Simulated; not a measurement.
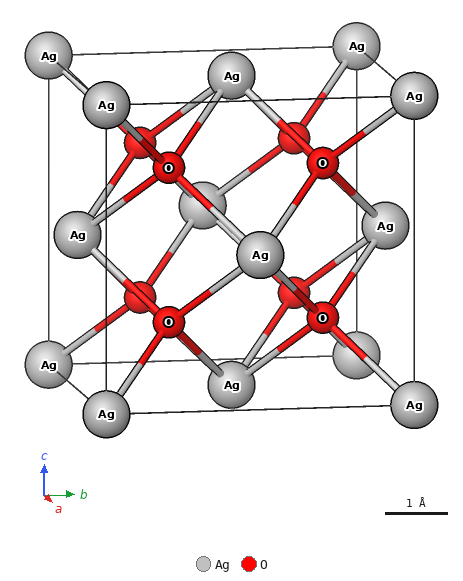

Lattice vibrations of crystalline AgO2 (a generated structure), at the zone centre. A ball-and-stick model of the conventional cell (4 times the calculation's cell), seen slightly off an axis. Lengths and directions refer to the drawn axes.

Computed with DFT PBEsol, scalar-relativistic, plane waves, PAW. Set-up: plane-wave cutoff 420 eV; k-point mesh 14 × 14 × 14; occupations fermi dirac; smearing width 0.15 eV; no spin polarisation.

The frequencies depend somewhat on the k-mesh and the smearing.

Q: List the optical modes.

A: The calculation's cell holds 3 atoms, so there are 6 optical modes, in 2 levels. The optical modes span T₂g + T₁u. No level is unstable.

```json
{"level": "1", "symmetry": "T₂g", "frequency (cm⁻¹)": "170", "activity": "Raman-active"}
{"level": "2", "symmetry": "T₁u", "frequency (cm⁻¹)": "297", "activity": "infrared-active"}
```

In this calculation the crystal has no gap, so free carriers would screen its infrared response.

The displacement patterns (one member of each degenerate set):

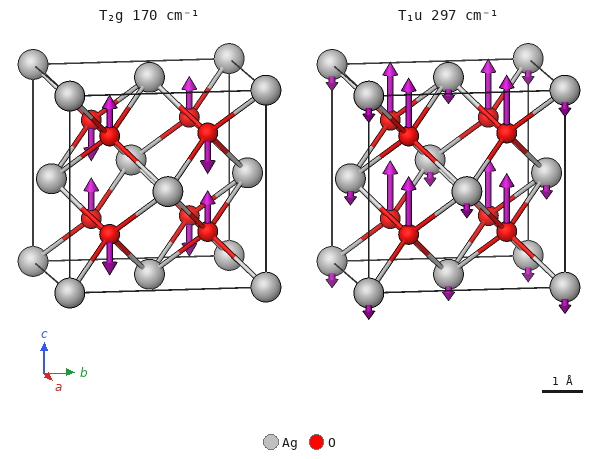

Limits of the set-up: an odd number of electrons was run without spin polarisation, which fails if the electron would localise.

The PBEsol phonon run behind this took 45 s (wall time) on one thread (processor not recorded). The program was a development build.
